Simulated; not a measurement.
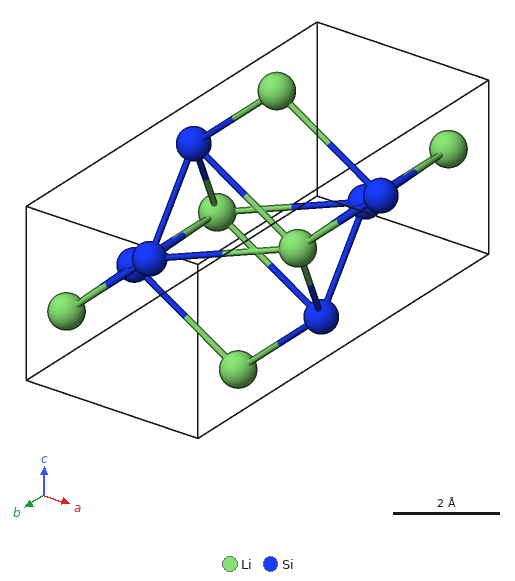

Lattice vibrations of a crystal of LiSi (a generated structure), at the zone centre. Style: ball-and-stick. Shown: the conventional cell (2 times the calculation's cell), from a free direction. Lengths and directions refer to the drawn axes.

Method: DFT PBE, scalar-relativistic, plane waves, PAW. Settings: plane-wave cutoff 420 eV; k-point mesh 12 × 12 × 12; occupations fermi dirac; smearing width 0.15 eV; no spin polarisation.

The frequencies depend somewhat on the k-mesh and the smearing.

Give the spectrum at this point.

Answer. The calculation's cell holds 4 atoms, so there are 9 optical modes, in 9 levels. The optical modes span 2B₁g + 2B₃g + B₁u + 2A_g + B₃u + B₂u. No level is unstable.

| level | symmetry | frequency (cm⁻¹) | activity |
| --- | --- | --- | --- |
| 1 | B₁g | 181 | Raman-active |
| 2 | B₃g | 243 | Raman-active |
| 3 | B₁u | 266 | infrared-active |
| 4 | B₁g | 275 | Raman-active |
| 5 | A_g | 300 | Raman-active |
| 6 | B₃u | 316 | infrared-active |
| 7 | B₂u | 334 | infrared-active |
| 8 | B₃g | 427 | Raman-active |
| 9 | A_g | 430 | Raman-active |

The crystal is a metal, so free carriers screen the infrared response.

The modes drawn as arrows, 6 of the levels:

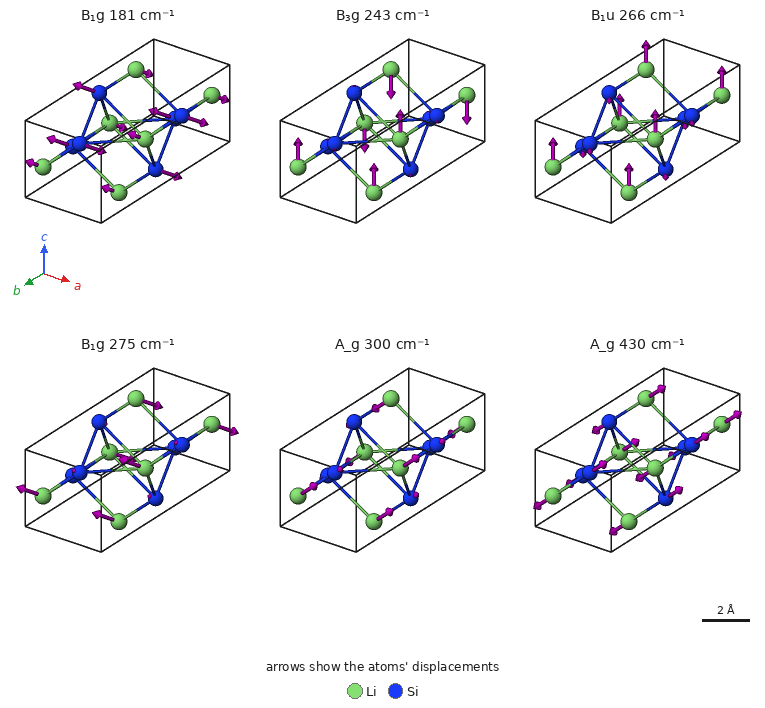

Time and hardware: the PBE phonon run behind this needed 14 min of wall time on one thread of Arm Neoverse V2, with a peak memory of 1.2 GiB. Command: `dft run input.yaml --threads 1 --pin off --max-ram 2560MiB --backend cpu --events-out ev --progress --plain --runs-dir out`. The host was shared with other jobs. The program was a development build.
